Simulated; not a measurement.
# Single-point calculation of NiSe2 (part 2 of 2)

Continued. System: NiSe2 (R3m, 3 atoms in the cell). Method: DFT, HSE06, plane waves, PAW, no spin polarisation; cutoff 420 eV, 6×6×6 k-mesh, Fermi–Dirac smearing of 0.02 eV. The structure was built on a prototype by a generator. The geometry comes from this level: r2scan-rvv10.

Geometry of the input (Å; fractional positions):
```
1.7376  1.0032  5.4280
-1.7376  1.0032  5.4280
0.0000  -2.0064  5.4280
Ni -0.0002  -0.0002  -0.0002
Se 0.4140  0.4140  0.4140
Se 0.2529  0.2529  0.2529
```

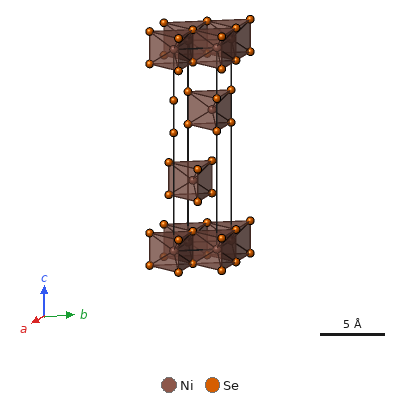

**Figure 1.** The input geometry (polyhedral view of the cell 3 times as large as that of the calculation, set on its symmetry axes, seen slightly off an axis; polyhedra are completed across the faces of the cell).

Output, continued:
```
SCF iter   1: F=—  HF=-16779.091709 eV  |F-HF|=—  |Δ(HF+E_count)|=         —  Δρ=3.82e-2  dr2=7.97e-1  ethr=1.40e-3  ⟨swp⟩=2.3  Hψ=3722  notcnv=0
preconditioner: auto → none  [insulator: Δε(μ)=0.149 eV  Ē_g=9.981 eV  σ=0.020 eV  W_gap=0.57  n_scr=22 (ndim 8)  ℏωp=23.1 eV  f_vac=0.039  D(μ)=0.87/eV (n_scr^D=2)]
SCF iter   2: F=—  HF=-16779.924477 eV  |F-HF|=—  |Δ(HF+E_count)|=   8.33e-1  Δρ=1.40e-1  dr2=9.68e0  ethr=1.40e-3  ⟨swp⟩=4.2  Hψ=2685  notcnv=0  recentre
preconditioner: auto → Kerker (q_TF=auto, 2.671 Å⁻¹)  [metal: Δε(μ)=0.022 eV  Ē_g=9.647 eV  σ=0.020 eV  W_gap=0.25  n_scr=22 (ndim 8)  ℏωp=23.1 eV  f_vac=0.042  D(μ)=0.99/eV (n_scr^D=2)]
SCF iter   3: F=—  HF=-16779.017514 eV  |F-HF|=—  |Δ(HF+E_count)|=   9.07e-1  Δρ=1.57e-2  dr2=1.16e-1  ethr=1.40e-3  ⟨swp⟩=4.2  Hψ=2671  notcnv=0
SCF iter   4: F=—  HF=-16779.000849 eV  |F-HF|=—  |Δ(HF+E_count)|=   1.67e-2  Δρ=5.35e-3  dr2=1.19e-2  ethr=2.24e-4  ⟨swp⟩=3.0  Hψ=1918  notcnv=0
SCF iter   5: F=—  HF=-16779.000436 eV  |F-HF|=—  |Δ(HF+E_count)|=   4.13e-4  Δρ=3.87e-3  dr2=1.38e-2  ethr=1.63e-5  ⟨swp⟩=3.8  Hψ=2196  notcnv=0
SCF iter   6: F=—  HF=-16778.998969 eV  |F-HF|=—  |Δ(HF+E_count)|=   1.47e-3  Δρ=1.04e-3  dr2=6.59e-3  ethr=1.63e-5  ⟨swp⟩=2.7  Hψ=1886  notcnv=0
SCF iter   7: F=—  HF=-16779.040984 eV  |F-HF|=—  |Δ(HF+E_count)|=   4.20e-2  Δρ=4.50e-3  dr2=9.06e-3  ethr=1.27e-6  ⟨swp⟩=4.9  Hψ=3488  notcnv=0
SCF iter   8: F=—  HF=-16779.039733 eV  |F-HF|=—  |Δ(HF+E_count)|=   1.25e-3  Δρ=1.43e-3  dr2=1.52e-3  ethr=1.27e-6  ⟨swp⟩=3.6  Hψ=2544  notcnv=0
SCF iter   9: F=—  HF=-16779.039567 eV  |F-HF|=—  |Δ(HF+E_count)|=   1.67e-4  Δρ=9.46e-5  dr2=4.30e-4  ethr=1.27e-6  ⟨swp⟩=2.9  Hψ=1796  notcnv=0
SCF iter  10: F=—  HF=-16779.041519 eV  |F-HF|=—  |Δ(HF+E_count)|=   1.95e-3  Δρ=1.56e-3  dr2=1.03e-3  ethr=1.45e-8  ⟨swp⟩=5.0  Hψ=3588  notcnv=0
SCF iter  11: F=—  HF=-16779.041380 eV  |F-HF|=—  |Δ(HF+E_count)|=   1.39e-4  Δρ=7.97e-5  dr2=8.94e-5  ethr=1.45e-8  ⟨swp⟩=4.8  Hψ=2952  notcnv=0
SCF iter  12: F=—  HF=-16779.041619 eV  |F-HF|=—  |Δ(HF+E_count)|=   2.39e-4  Δρ=7.18e-4  dr2=2.63e-4  ethr=1.45e-8  ⟨swp⟩=4.8  Hψ=2637  notcnv=0
SCF iter  13: F=—  HF=-16779.041664 eV  |F-HF|=—  |Δ(HF+E_count)|=   4.48e-5  Δρ=7.15e-4  dr2=2.33e-4  ethr=1.45e-8  ⟨swp⟩=4.0  Hψ=2425  notcnv=0
SCF iter  14: F=-16779.041637 eV  HF=-16779.041637 eV  |F-HF|=4.68e-7  |Δ(HF+E_count)|=   2.65e-5  Δρ=5.00e-5  dr2=8.69e-6  ethr=1.45e-8  ⟨swp⟩=4.4  Hψ=2601  notcnv=0
SCF 2 stopped early in 14 iterations: F = -16779.041637 eV  dr2 = 8.69e-6
  Residual-converged pass: ⟨swp⟩=4.0  Hψ=2795  notcnv=0  max |occ|·‖R‖ = 5.4e-6 eV (tolerance 6.7e-6 eV)  dr2=8.70e-6  dr2_onsite=2.49e-7  max |Δocc| = 3.8e-9
  greatest PAW one-centre occupation: 1.002 electrons in one spin orbital (limit 2), on the Ni atom at site 0 (counted from 0), in its partial waves of l = 1
hybrid outer 1: dexx = +5.776e-2 eV, tail = 4.23e-4 eV
Exchange kernel: α = 0.2500, screened, ω = 0.2079 Å⁻¹, Wigner–Seitz truncation, v(0) = 1045.9760 eV·Å³, q-mesh 6×6×6, nearest image of the exchange supercell L = 20.85 Å, pair-density grid 20×40×20, without the augmentation charges, whose exchange is taken in its separable form by FFT convolution over the k-point mesh (the finest that the files' search goes to), smooth part of the exact exchange by density-matrix convolution
Frozen-core exchange: fock
SCF iter   1: F=—  HF=-16779.042225 eV  |F-HF|=—  |Δ(HF+E_count)|=         —  Δρ=2.00e-4  dr2=2.25e-5  ethr=4.23e-6  ⟨swp⟩=2.9  Hψ=1890  notcnv=0
preconditioner: auto → Kerker (q_TF=auto, 2.671 Å⁻¹)  [metal: Δε(μ)=0.025 eV  Ē_g=9.923 eV  σ=0.020 eV  W_gap=0.29  n_scr=22 (ndim 8)  ℏωp=23.1 eV  f_vac=0.043  D(μ)=1.99/eV (n_scr^D=16)]
SCF iter   2: F=—  HF=-16779.042234 eV  |F-HF|=—  |Δ(HF+E_count)|=   8.62e-6  Δρ=1.25e-4  dr2=3.91e-6  ethr=4.13e-8  ⟨swp⟩=4.0  Hψ=2894  notcnv=0
SCF iter   3: F=—  HF=-16779.042234 eV  |F-HF|=—  |Δ(HF+E_count)|=   1.49e-7  Δρ=4.86e-5  dr2=1.56e-6  ethr=6.68e-9  ⟨swp⟩=3.2  Hψ=2068  notcnv=0  defer=2
SCF iter   4: F=—  HF=-16779.042233 eV  |F-HF|=—  |Δ(HF+E_count)|=   1.93e-7  Δρ=1.09e-5  dr2=2.04e-7  ethr=3.08e-9  ⟨swp⟩=3.1  Hψ=2026  notcnv=0
SCF iter   5: F=—  HF=-16779.042233 eV  |F-HF|=—  |Δ(HF+E_count)|=   2.19e-8  Δρ=1.90e-5  dr2=1.80e-7  ethr=3.98e-10  ⟨swp⟩=3.6  Hψ=1989  notcnv=0  defer=6
SCF iter   6: F=—  HF=-16779.042233 eV  |F-HF|=—  |Δ(HF+E_count)|=   4.93e-9  Δρ=1.48e-5  dr2=1.39e-7  ethr=3.34e-10  ⟨swp⟩=3.5  Hψ=1975  notcnv=0  defer=1
SCF iter   7: F=—  HF=-16779.042233 eV  |F-HF|=—  |Δ(HF+E_count)|=   2.98e-9  Δρ=7.11e-6  dr2=4.56e-8  ethr=2.66e-10  ⟨swp⟩=2.0  Hψ=1744  notcnv=0
SCF iter   8: F=—  HF=-16779.042233 eV  |F-HF|=—  |Δ(HF+E_count)|=   7.28e-9  Δρ=1.11e-5  dr2=5.98e-8  ethr=8.63e-11  ⟨swp⟩=3.6  Hψ=2103  notcnv=0  defer=11
SCF iter   9: F=-16779.042233 eV  HF=-16779.042233 eV  |F-HF|=1.22e-9  |Δ(HF+E_count)|=   7.25e-9  Δρ=1.63e-6  dr2=1.15e-9  ethr=8.63e-11  ⟨swp⟩=2.8  Hψ=1786  notcnv=0
SCF 3 converged in 9 iterations: F = -16779.042233 eV  dr2 = 1.15e-9
  Residual-converged pass: ⟨swp⟩=4.0  Hψ=3132  notcnv=0  max |occ|·‖R‖ = 2.5e-7 eV (tolerance 2.7e-7 eV)  dr2=7.24e-10  dr2_onsite=3.78e-10  max |Δocc| = 2.0e-10
hybrid outer 2: dexx = +2.545e-6 eV, tail = 2.34e-7 eV, Δε = 7.73e-3 eV (about 4.81e-4 eV left of the loop's levels), ΔF = 9.15e-3 eV/Å (tail 2.28e-3)
Exchange kernel: α = 0.2500, screened, ω = 0.2079 Å⁻¹, Wigner–Seitz truncation, v(0) = 1045.9760 eV·Å³, q-mesh 6×6×6, nearest image of the exchange supercell L = 20.85 Å, pair-density grid 20×40×20, without the augmentation charges, whose exchange is taken in its separable form by FFT convolution over the k-point mesh (the finest that the files' search goes to), smooth part of the exact exchange by density-matrix convolution
Frozen-core exchange: fock
SCF iter   1: F=—  HF=-16779.042234 eV  |F-HF|=—  |Δ(HF+E_count)|=         —  Δρ=7.95e-6  dr2=2.88e-8  ethr=2.34e-9  ⟨swp⟩=5.1  Hψ=1987  notcnv=0
preconditioner: auto → Kerker (q_TF=auto, 2.671 Å⁻¹)  [metal: Δε(μ)=0.024 eV  Ē_g=9.923 eV  σ=0.020 eV  W_gap=0.28  n_scr=22 (ndim 8)  ℏωp=23.1 eV  f_vac=0.043  D(μ)=1.99/eV (n_scr^D=16)]
SCF iter   2: F=—  HF=-16779.042234 eV  |F-HF|=—  |Δ(HF+E_count)|=   2.03e-8  Δρ=8.15e-6  dr2=1.94e-8  ethr=3.41e-11  ⟨swp⟩=4.1  Hψ=2351  notcnv=0
SCF iter   3: F=—  HF=-16779.042234 eV  |F-HF|=—  |Δ(HF+E_count)|=   2.34e-9  Δρ=7.31e-6  dr2=2.25e-8  ethr=3.26e-11  ⟨swp⟩=4.1  Hψ=2158  notcnv=0
SCF iter   4: F=—  HF=-16779.042234 eV  |F-HF|=—  |Δ(HF+E_count)|=  2.18e-11  Δρ=2.71e-6  dr2=2.93e-9  ethr=3.26e-11  ⟨swp⟩=3.7  Hψ=2112  notcnv=0
SCF iter   5: F=-16779.042234 eV  HF=-16779.042234 eV  |F-HF|=2.40e-10  |Δ(HF+E_count)|=  9.82e-11  Δρ=7.29e-7  dr2=2.06e-10  ethr=5.70e-12  ⟨swp⟩=2.1  Hψ=1736  notcnv=0  defer=2
SCF 4 converged in 5 iterations: F = -16779.042234 eV  dr2 = 2.06e-10
  Residual-converged pass: ⟨swp⟩=4.0  Hψ=2729  notcnv=0  max |occ|·‖R‖ = 2.7e-7 eV (tolerance 2.7e-7 eV)  dr2=1.95e-10  dr2_onsite=2.09e-10  max |Δocc| = 2.0e-11
hybrid outer 3: dexx = +4.386e-8 eV, tail = 1.13e-9 eV, Δε = 4.64e-4 eV (about 6.83e-5 eV left of the loop's levels), ΔF = 5.06e-4 eV/Å (tail 1.24e-4)
hybrid SCF converged: 3 outer / 28 inner (+13 warm-up), last move |dexx| = 4.39e-8 eV, tail = 1.13e-9 eV
Stability not checked: this state was not tested for a lower state beside it, because the functional holds exact exchange (a hybrid, or Hartree-Fock), whose exchange loop this test does not read (fock_operator; see scf.lower_state_search)
Free energy (F): -16779.042234 eV
Frozen-core exchange: fock
Harris-Foulkes:  -16779.042234 eV  (|F-HF|=2.40e-10)
Internal energy: -16779.039838 eV  (E = F + TS)
E sigma→0 (E₀):  -16779.041036 eV
Entropy (-TS):   -0.002396 eV (-0.799 meV/atom)
Fermi energy:    11.227318 eV
--- Per-component energies (eV) ---
  E_band       = -1260.243238
  E_kinetic    = 518.900839
  E_local      = -9606.156525  (includes V_loc(G=0)·N_el)
  E_nonlocal   = -545.613301
  E_hartree    = 4469.884135
  E_xc         = -235.234756
  E_vxc        = -243.957318  (∫ρ·V_xc dr)
  E_exx        = -231.969448  (= α·E_x^exact, valence–valence)
  E_paw        = -5283.840348  (= ΣΔE_a)
  E_vpaw       = 140.754230  (= ΣTr[D̂ρ^β])
  E_aug_tail   = -0.000696  (compensation charges beyond the density's cutoff)
  E_ewald      = -5862.651506
  E_core_change = -2.358229  (= ΣΔE_core)
  E_smearing   = -0.002396  (= −TS)
  E_closure    = -0.000003  (closes the sum)
  Σ components = -16779.042234   (vs F -16779.042234, Δ=0.00e0)
--- Forces (eV/Å), atoms counted from 1 ---
  atom   1  Ni     0.00000000    -0.00000000     0.02796564
  atom   2  Se     0.00000000     0.00000000    -0.61389157
  atom   3  Se    -0.00000000    -0.00000000     0.58592383
  max |Σ_I F_I| component: 2.10e-6 eV/Å
--- Stress (GPa, compression-positive) ---
        1.343215      -0.000000      -0.000000
       -0.000000       1.343215      -0.000000
       -0.000000      -0.000000      -3.199400
  P = ⅓ Tr σ = -0.1710 GPa (-1.710 kbar)
--- Band table (eV; the first three rows and the last of 32) ---
  k-point 0: bands = ["-98.3465", "-57.5670", "-56.9451", "-56.9451", "-41.6593", "-41.6279", "-41.6279", "-41.6253", "-41.6108", "-41.6108", "-41.5624", "-41.5624", "-41.5442", "-41.5442", "-6.4545", "-3.2776", "3.0955", "6.2554", "6.2554", "7.5666", "7.5666", "7.6070", "11.5032", "11.5032", "12.1765", "12.1765", "12.9025", "15.8472", "18.9122"]
  k-point 1: bands = ["-98.3465", "-57.5667", "-56.9457", "-56.9451", "-41.6590", "-41.6282", "-41.6279", "-41.6250", "-41.6109", "-41.6109", "-41.5623", "-41.5618", "-41.5442", "-41.5436", "-6.1448", "-3.1061", "3.4643", "5.7889", "6.4218", "7.2828", "7.3220", "7.5601", "9.7814", "10.5301", "10.8225", "12.1664", "13.5500", "17.1488", "18.8616"]
  k-point 2: bands = ["-98.3464", "-57.5660", "-56.9468", "-56.9451", "-41.6583", "-41.6288", "-41.6279", "-41.6245", "-41.6110", "-41.6110", "-41.5623", "-41.5606", "-41.5441", "-41.5425", "-5.4051", "-2.7211", "3.9569", "4.7174", "6.4666", "6.8553", "6.8916", "7.3144", "8.4758", "9.2132", "9.6184", "12.1272", "13.4957", "16.5526", "17.0673"]
  k-point 31: bands = ["-98.3465", "-57.5670", "-56.9453", "-56.9453", "-41.6589", "-41.6283", "-41.6283", "-41.6256", "-41.6103", "-41.6103", "-41.5624", "-41.5624", "-41.5442", "-41.5442", "-6.0073", "-4.3077", "5.2226", "6.2154", "6.2154", "7.6140", "7.6140", "8.5051", "8.8458", "11.2217", "11.2217", "12.5925", "12.5925", "15.8135", "18.9946"]
```

File rho_z.tsv:
```
# z_ang	rho[e/angstrom^3]
# format = dft-planar-average/11
# lattice	1.737601389	1.003204630	5.427963633
# lattice	-1.737601389	1.003204630	5.427963633
# lattice	0.000000000	-2.006409259	5.427963633
# sites	3
# site	28	0.000000000	0.000000000	-0.003657362
# site	34	0.000000000	-0.000000000	6.741057133
# site	34	0.000000000	-0.000000000	4.118527494
0.000000	1.436732e0
0.241122	1.357866e0
0.482244	1.144522e0
0.723365	1.008864e0
0.964487	1.057880e0
1.205609	1.232826e0
1.446731	1.383356e0
1.687852	1.424995e0
1.928974	1.409989e0
2.170096	1.391739e0
2.411218	1.308246e0
2.652339	1.090428e0
2.893461	7.934442e-1
3.134583	5.315622e-1
3.375705	3.575974e-1
3.616826	2.594629e-1
3.857948	2.095905e-1
4.099070	1.889699e-1
4.340192	1.952691e-1
4.581313	2.427072e-1
4.822435	3.595956e-1
5.063557	5.813696e-1
5.304679	9.125226e-1
5.545800	1.257955e0
```

File v_z.tsv:
```
# z_ang	v_es[eV]	v_tot[eV]
# format = dft-planar-average/11
# xc	hse06
# density_cutoff_ev	1680
# datasets	Ni=:simpson_from_first_knot:soft:fock:shift=0	Se=:simpson_from_first_knot:soft:fock:shift=0
# lattice	1.737601389	1.003204630	5.427963633
# lattice	-1.737601389	1.003204630	5.427963633
# lattice	0.000000000	-2.006409259	5.427963633
# sites	3
# site	28	0.000000000	0.000000000	-0.003657362
# site	34	0.000000000	-0.000000000	6.741057133
# site	34	0.000000000	-0.000000000	4.118527494
0.000000	5.002990e0	-3.679044e0
0.241122	4.260713e0	-4.747393e0
0.482244	3.934633e0	-5.364780e0
0.723365	3.855953e0	-5.700758e0
0.964487	3.988754e0	-5.770468e0
1.205609	4.368412e0	-5.518402e0
1.446731	4.889206e0	-5.050834e0
1.687852	5.355321e0	-4.564973e0
1.928974	5.680533e0	-4.140457e0
2.170096	5.976591e0	-3.664862e0
2.411218	6.363451e0	-3.021407e0
2.652339	6.926013e0	-2.135633e0
2.893461	7.731773e0	-9.537427e-1
3.134583	8.705577e0	4.256159e-1
3.375705	9.641956e0	1.741044e0
3.616826	1.043727e1	2.856859e0
3.857948	1.116741e1	3.860832e0
4.099070	1.169770e1	4.582899e0
4.340192	1.168111e1	4.615967e0
4.581313	1.103535e1	3.883226e0
4.822435	9.980710e0	2.641247e0
5.063557	8.750277e0	1.141321e0
5.304679	7.457876e0	-4.878725e-1
5.545800	6.149136e0	-2.169509e0
```

Key numbers:

```json
{"quantity": "outcome", "value": "converged"}
{"quantity": "space group (tolerance 0.01 Å)", "value": "R3m (160)"}
{"quantity": "electrons treated", "value": "50"}
{"quantity": "free energy", "value": "−16779.0422 eV"}
{"quantity": "Fermi energy", "value": "11.227 eV"}
{"quantity": "band gap", "value": "none (metallic)"}
{"quantity": "pressure", "value": "−0.17 GPa"}
{"quantity": "largest force (length of the vector)", "value": "0.614 eV/Å"}
{"quantity": "hardware", "value": "2 threads of Intel Xeon @ 2.50GHz (Skylake/Cascade Lake), 189 GiB of memory available, shared host"}
{"quantity": "wall time", "value": "6.1 min (CPU time 8.7 min)"}
{"quantity": "peak memory", "value": "1.9 GiB"}
```

Remarks:

The program warns: the exchange loop's threshold is looser than advised for the stress; the SCF threshold is looser than advised for the printed stress. The run has no spin polarisation, so a magnetic state may lie lower.
